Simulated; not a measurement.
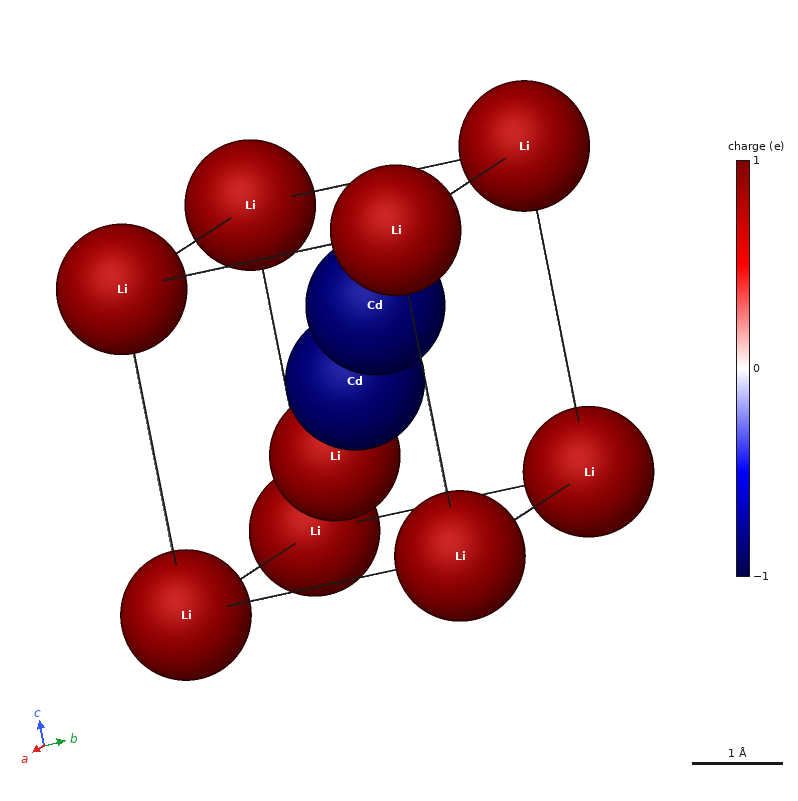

The image is a spheres-only drawing of a crystal, viewed slightly off an axis. Lines trace the edges of the simulation cell. The atoms of this LiCd cell are coloured by their Bader charge.

Calculation details: unnamed code, DFT, PAW plane waves, HSE06, spin-orbit; an energy cutoff of 420 eV, Brillouin-zone sampling on a 3×3×3 mesh, Fermi-Dirac smearing of 0.1 eV, no moments seeded, so the run stays non-magnetic, spinor wavefunctions.

Question: Summarise the charge transfer.

Answer: Most positive: Li; most negative: Cd. Charges: about Li +0.8 e; Cd -0.8 e.

This is a generated cell, made by putting these elements into a known structure type (the compound may or may not exist in this form), not relaxed. The program was used for an electronic-structure calculation on it.

The run behind this (4 atoms in its input) took 56 s (wall time) on 2 threads (processor not recorded). The program was a development build.
